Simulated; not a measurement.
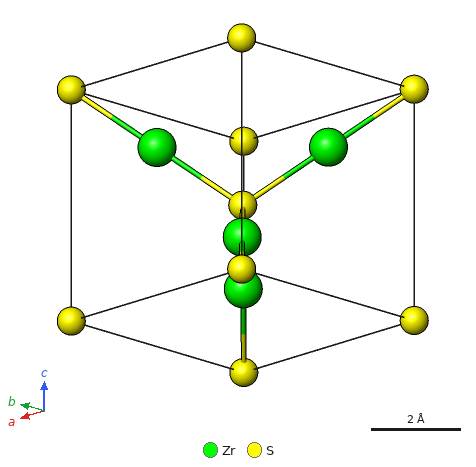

The image is a ball-and-stick drawing of a crystal, viewed from a general direction. One conventional unit cell is framed, with atoms on its boundary repeated.

Zr$_{2}$S, space group Pn-3m (No. 224), a = 5.48 Å, b = 5.48 Å, c = 5.48 Å, α = 90.00°, β = 90.00°, γ = 90.00°.

All computed values are from DFT PBE, scalar-relativistic, plane waves, PAW. Settings: a basis cut at 420 eV, an 8×8×8 k-point grid, Gaussian smearing of 0.1 eV, no spin polarisation.

What does the calculation say: metal or gapped?

Answer. No gap: in this calculation bands cross the Fermi level.

Under what pressure is the structure?

Answer. The computed pressure is 0.0 GPa, close to zero.

Source of the structure: a structure type filled with these elements by a generator (whether the compound takes this form wasn't checked). Earlier steps of the study, as a rule a relaxation of our own, may have changed the cell and positions, so they can lie some per cent off the listed ones. A calculation with the program used it as input.
